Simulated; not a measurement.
# Geometry relaxation, with input and output: SrNbO$_{3}$ (part 1 of 2)

- system: SrNbO$_{3}$ (Pm-3m, 5 atoms in the cell)
- method: DFT PBE, scalar-relativistic, plane waves, PAW, no spin polarisation

The structure was made by a generator, so it may or may not be a known phase.

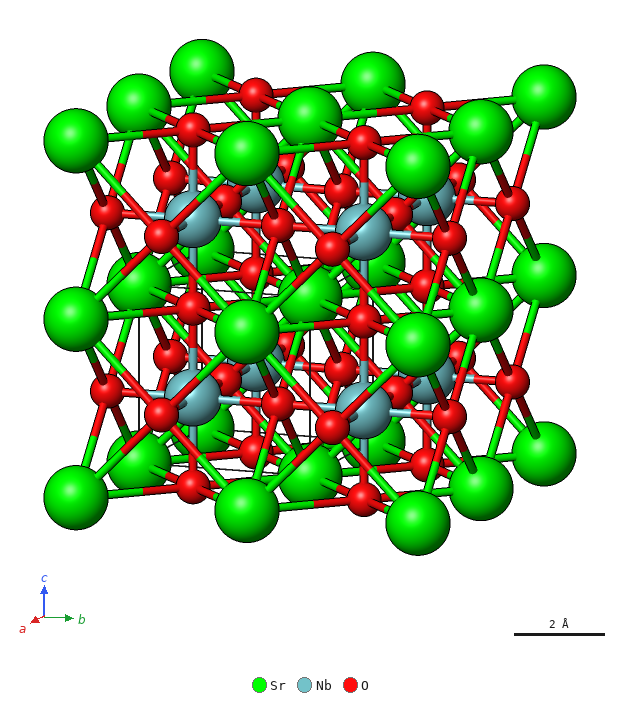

**Figure 1.** The structure as given in the input (ball-and-stick view of the cell of the calculation, repeated 2 × 2 × 2, seen slightly off an axis).

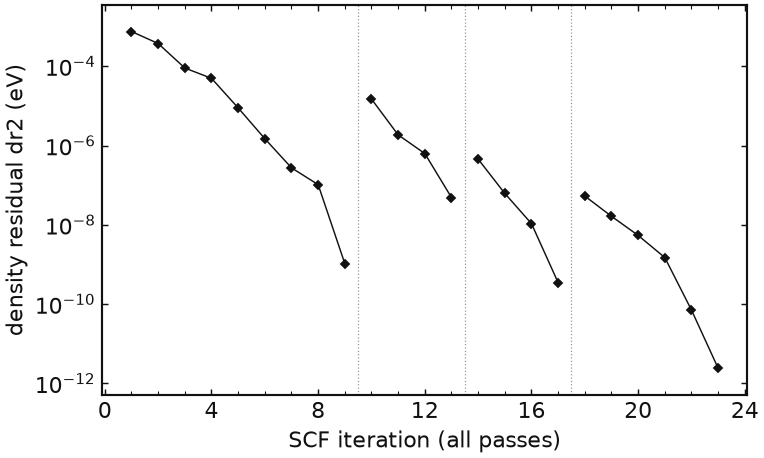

**Figure 2.** Convergence of the self-consistent field: density residual dr2 against the SCF iteration. The dotted lines part the SCF passes of the relaxation: geometry steps, rejected trials and re-solves on a re-selected basis. The passes take 9, 4, 4 and 6 iterations.

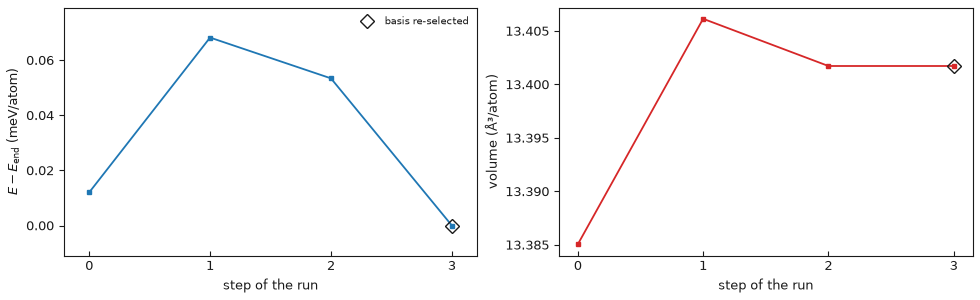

**Figure 3.** Progress of the relaxation, step by step (the first geometry is step 0 here and step 1 in the log). The atoms keep their places relative to the cell (all moves are under 0.005 Å). Cell: a = b = c 4.060 → 4.062 Å (0.0 %). Volume +0.1 %. The space group stays Pm-3m (No. 221). After 2 geometry steps the energy has risen by next to nothing (0.0 meV per atom). All forces vanish by symmetry, so only the cell relaxes. The pressure goes from 0.22 to 0.01 GPa. A last SCF at the same geometry on a re-selected plane-wave basis shifts the energy by −0.1 meV per atom.

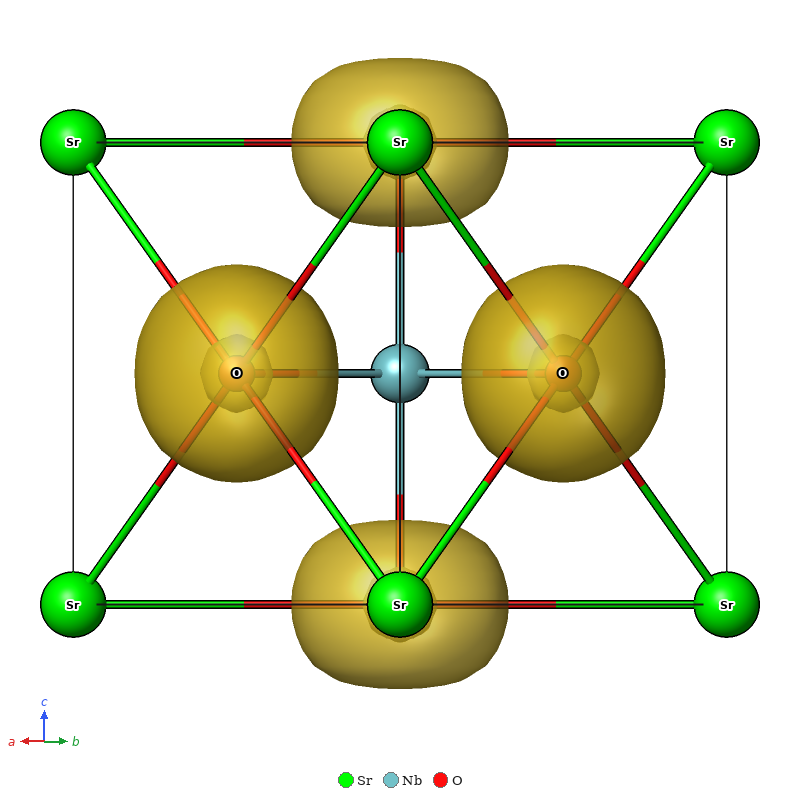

**Figure 4.** Isosurface of the electron localisation function at 0.65 (yellow), seen along [110]. Core shells and regions of very low density are left out. Sticks mark near contacts. The outline is the cell set on symmetry axes. Values along the shortest contacts: Nb–O (2.03 Å): the ELF peaks at about 0.80 in the valence shell of O, 0.6 Å from its nucleus, and drops to about 0.15 between the two atoms (a polar contact without a shared pair, in a metal). Sr–O (2.87 Å): the ELF is about 0.05 at the midpoint (no shared pair; the contact is polar). Core electrons are frozen (PAW), so the fields are smoothed inside the atomic spheres.

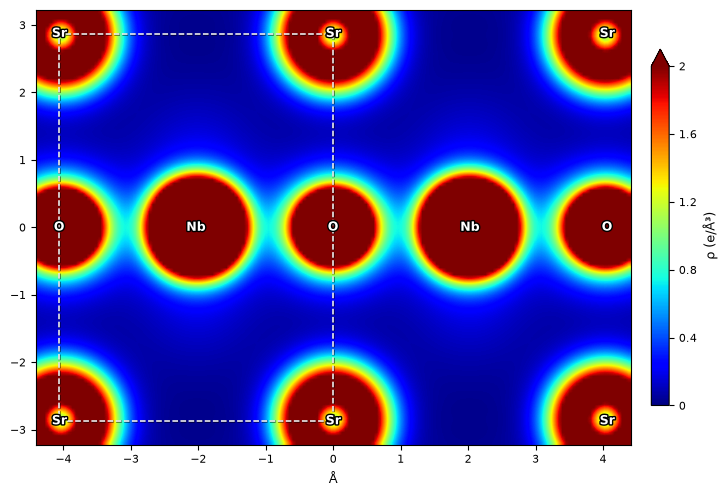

**Figure 5.** Valence charge density (pseudo) on the (110) plane of the conventional cell. Atoms in the plane: Sr, Nb and O. Nb–O (2.03 Å): ρ at the midpoint is about 0.76 e/Å³. Sr–O (2.87 Å): the density is about 0.12 e/Å³ at the midpoint. Away from the nuclei the density in this plane falls to 0.03 e/Å³ at its lowest.

The input and output of the run follow.

### Input
```yaml
crystal:
  lattice:
    - [4.0600374815, 0.0, 0.0]
    - [0.0, 4.0600374815, 0.0]
    - [0.0, 0.0, 4.0600374815]
  atoms:
    - { symbol: Sr, position: [0.0, 0.0, 0.0] }
    - { symbol: Nb, position: [0.5, 0.5, 0.5] }
    - { symbol: O, position: [0.5, 0.0, 0.5] }
    - { symbol: O, position: [0.5, 0.5, 0.0] }
    - { symbol: O, position: [0.0, 0.5, 0.5] }
basis:
  ecutwfc: 420
kpoints:
  mp_grid: { grid: [10, 10, 10] }
hamiltonian:
  xc: pbe
scf:
  occupations: { method: gaussian, width: 0.1 }
output:
  forces: true
  stress: true
  eigenvalues: true
  write_density: true
  write_potential: true
  elf: true
  volumetric_format: npy
relax:
  adjacent_minimum: "off"
  f_tol: 0.01
  max_steps: 80
  cell: { stress_tol: 0.05 }
```

Run as:
```bash
dft run input.yaml --threads 1 --pin off --max-ram 2560MiB --backend cpu --events-out ev --progress --plain --runs-dir out
```

### Output
```
Engine: dft, aarch64-unknown-linux-gnu
Pseudopotentials: kind: paw
Pseudopotential: Sr, paw, valence charge 10, recommended cutoff 420 eV (normal), Sr.paw
Pseudopotential: Nb, paw, valence charge 13, recommended cutoff 420 eV (normal), Nb.paw
Pseudopotential: O, paw, valence charge 6, recommended cutoff 420 eV (normal), O.paw
Functional definition: PBE
  parameter kappa = 0.804
  parameter beta = 0.06672455060314922
  exchange = pbe_x(kappa = kappa, mu = beta*pi^2/3)
  correlation = pbe_c(beta = beta)
Crystal: 5 atoms, lattice volume = 66.925 Å³
Basis set: ecut = 420 eV, 1357 PW (Γ), exchange–correlation on 60×60×60 points (8 copies of the dense FFT grid, shifted against one another)
Bands: 26, of which v1, the nominal top of the filled ones, is band 21 counted from 1 (20 counted from 0)
Symmetry: 48 space group operations
Space group: Pm-3m (ITA 221), of the structure as read, at distance tolerance 4.1e-5 Å
k-points: 56 of 1000
Non-local potential: Sr, projectors of the file, l = 0: 3, l = 1: 2, l = 2: 2
Non-local potential: Nb, projectors of the file, l = 0: 3, l = 1: 2, l = 2: 2, l = 3: 1
Non-local potential: O, projectors of the file, l = 0: 2, l = 1: 2, l = 2: 1
PAW form: soft (Blöchl's): semilocal exchange-correlation on the pseudo side does not see the compensation charge
PAW one-centre angular grid: Sr, 110 points (default); XC on 64 Gauss nodes
PAW one-centre angular grid: Nb, 590 points (default); XC on 64 Gauss nodes
PAW one-centre angular grid: O, 110 points (default); XC on 64 Gauss nodes
Initial density: superposition of atomic densities (neutral atoms: chi_scale 0, normalization atom), corrected by the library's trained network
Initial wavefunctions: pseudopotential atomic-orbital guess
Functional: x = pbe(κ = 0.804, μ = 0.2195149727645171), c = pbe(β = 0.06672455060314922)
SCF iter   1: F=—  HF=-9805.522721 eV  |F-HF|=—  |Δ(HF+E_count)|=         —  Δρ=1.64e-3  dr2=7.55e-4  ethr=1.77e-3  ⟨swp⟩=6.9  Hψ=7627  notcnv=0
preconditioner: auto → Kerker (q_TF=auto, 2.514 Å⁻¹)  [metal: Δε(μ)=0.049 eV  Ē_g=13.287 eV  σ=0.100 eV  W_gap=0.27  n_scr=18 (ndim 8)  ℏωp=25.3 eV  f_vac=0.002  D(μ)=1.95/eV (n_scr^D=18)]
SCF iter   2: F=—  HF=-9805.525126 eV  |F-HF|=—  |Δ(HF+E_count)|=   2.40e-3  Δρ=8.58e-4  dr2=3.76e-4  ethr=1.84e-6  ⟨swp⟩=3.1  Hψ=3483  notcnv=0  defer=3
SCF iter   3: F=—  HF=-9805.525201 eV  |F-HF|=—  |Δ(HF+E_count)|=   7.50e-5  Δρ=4.42e-4  dr2=9.05e-5  ethr=9.16e-7  ⟨swp⟩=2.0  Hψ=2197  notcnv=0  defer=3
SCF iter   4: F=—  HF=-9805.525241 eV  |F-HF|=—  |Δ(HF+E_count)|=   4.05e-5  Δρ=2.48e-4  dr2=4.97e-5  ethr=2.21e-7  ⟨swp⟩=2.0  Hψ=2265  notcnv=0  defer=3
SCF iter   5: F=—  HF=-9805.525242 eV  |F-HF|=—  |Δ(HF+E_count)|=   8.04e-7  Δρ=8.67e-5  dr2=8.91e-6  ethr=1.21e-7  ⟨swp⟩=2.1  Hψ=1859  notcnv=0  defer=3
SCF iter   6: F=—  HF=-9805.525240 eV  |F-HF|=—  |Δ(HF+E_count)|=   1.57e-6  Δρ=3.68e-5  dr2=1.49e-6  ethr=2.17e-8  ⟨swp⟩=2.2  Hψ=1927  notcnv=0  defer=3
SCF iter   7: F=—  HF=-9805.525240 eV  |F-HF|=—  |Δ(HF+E_count)|=   3.97e-7  Δρ=1.48e-5  dr2=2.74e-7  ethr=3.62e-9  ⟨swp⟩=2.3  Hψ=1948  notcnv=0  defer=3
SCF iter   8: F=—  HF=-9805.525240 eV  |F-HF|=—  |Δ(HF+E_count)|=   6.32e-8  Δρ=9.77e-6  dr2=1.03e-7  ethr=2.44e-10  ⟨swp⟩=12.4  Hψ=10287  notcnv=0
SCF iter   9: F=-9805.525240 eV  HF=-9805.525240 eV  |F-HF|=6.13e-10  |Δ(HF+E_count)|=   3.48e-8  Δρ=8.99e-7  dr2=1.05e-9  ethr=2.44e-10  ⟨swp⟩=9.4  Hψ=9483  notcnv=0
SCF 1 converged in 9 iterations: F = -9805.525240 eV  dr2 = 1.05e-9
  greatest PAW one-centre occupation: 0.999 electrons in one spin orbital (limit 2), on the Nb atom at site 1 (counted from 0), in its partial waves of l = 0
relax step   1: F+E_penalty+E_count = -9805.52523991 eV  Δ(F+E_penalty+E_count) = +0.000e0 eV  max|allowed force component| = 1.551e-29 eV/Å  Δτ_max = 0.0000 Å  P = +0.224 GPa  Ω = 66.925 Å³  (9 SCF iters, dr2 threshold 1.00e-7 eV, accepted)
Crystal: 5 atoms, lattice volume = 67.031 Å³
Initial density: handed on by an earlier stage of this run
Initial wavefunctions: those handed on with the density
iter 1 solved again at ethr=4.97e-8 eV; its pass at ethr=3.10e-3 eV (dr2=2.04e-5 eV) is discarded
SCF iter   1: F=—  HF=-9805.524926 eV  |F-HF|=—  |Δ(HF+E_count)|=         —  Δρ=1.87e-4  dr2=1.49e-5  ethr=4.97e-8  ⟨swp⟩=2.0  Hψ=7904  notcnv=0
preconditioner: auto → Kerker (q_TF=auto, 2.514 Å⁻¹)  [metal: Δε(μ)=0.049 eV  Ē_g=13.289 eV  σ=0.100 eV  W_gap=0.27  n_scr=18 (ndim 8)  ℏωp=25.3 eV  f_vac=0.003  D(μ)=1.97/eV (n_scr^D=18)]
SCF iter   2: F=—  HF=-9805.524959 eV  |F-HF|=—  |Δ(HF+E_count)|=   3.32e-5  Δρ=6.43e-5  dr2=1.86e-6  ethr=3.63e-8  ⟨swp⟩=2.0  Hψ=2464  notcnv=0
SCF iter   3: F=—  HF=-9805.524959 eV  |F-HF|=—  |Δ(HF+E_count)|=   1.39e-7  Δρ=3.54e-5  dr2=6.29e-7  ethr=4.53e-9  ⟨swp⟩=1.8  Hψ=1531  notcnv=0
SCF iter   4: F=-9805.524959 eV  HF=-9805.524959 eV  |F-HF|=5.16e-9  |Δ(HF+E_count)|=   1.41e-8  Δρ=7.56e-6  dr2=4.87e-8  ethr=3.06e-10  ⟨swp⟩=7.5  Hψ=10586  notcnv=0
SCF 2 converged in 4 iterations: F = -9805.524959 eV  dr2 = 4.87e-8
relax step   2: F+E_penalty+E_count = -9805.52495891 eV  Δ(F+E_penalty+E_count) = +2.810e-4 eV  max|allowed force component| = 7.455e-30 eV/Å  Δτ_max = 0.0000 Å  P = -0.059 GPa  Ω = 67.031 Å³  energy of the carried Pulay correction = -3.351e-4 eV  (4 SCF iters, dr2 threshold 1.25e-7 eV, accepted)
Crystal: 5 atoms, lattice volume = 67.009 Å³
iter 1 solved again at ethr=1.45e-9 eV; its pass at ethr=3.10e-3 eV (dr2=5.95e-7 eV) is discarded
```

Time and hardware: the PBE cell relaxation behind this (5 atoms in its input) took 28 s of wall time on one thread of Arm Neoverse V1, with a peak memory of 0.39 GiB. The host was shared, and the program was a development build.
